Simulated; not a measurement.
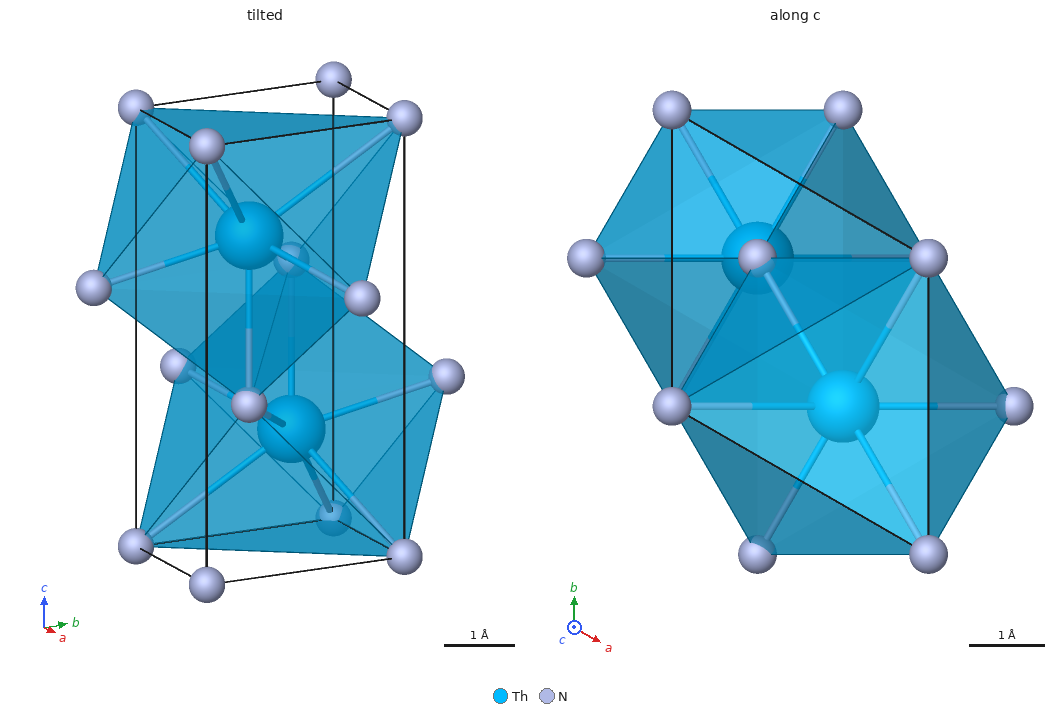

Polyhedral representation of a periodic structure, projected slightly off an axis and along the c axis. The outline marks the conventional unit cell. A few atoms beyond the faces are included.

Cell: a = 3.99 Å, b = 3.99 Å, c = 6.35 Å, α = 90.00°, β = 90.00°, γ = 120.00°.

The composition is Th$_{2}$N$_{3}$.

Q: Which space group does it belong to?

A: P-3m1 (No. 164), with Th on 2d, N on 1a and N on 2d.

Q: What does the coordination shell of Th look like?

A: Seven N at about 2.4 to 2.8 Å.

Q: Describe the bonded network.

A: The bonds build a three-dimensional framework.

The cell started as a structure type known for this compound. It was relaxed at fixed volume with the program, DFT PBE, scalar-relativistic, plane waves, PAW.

At this level of theory the cell isn't at rest (stretched, at -8 GPa), so its distances can differ from those at equilibrium, the more so the softer the solid.

The PBE fixed-volume relaxation behind this (5 atoms in its input) took 11 s of wall time on 4 threads of Arm Neoverse V2, with a peak memory of 0.46 GiB. The host was shared, so the time is rough. The program was a development build.
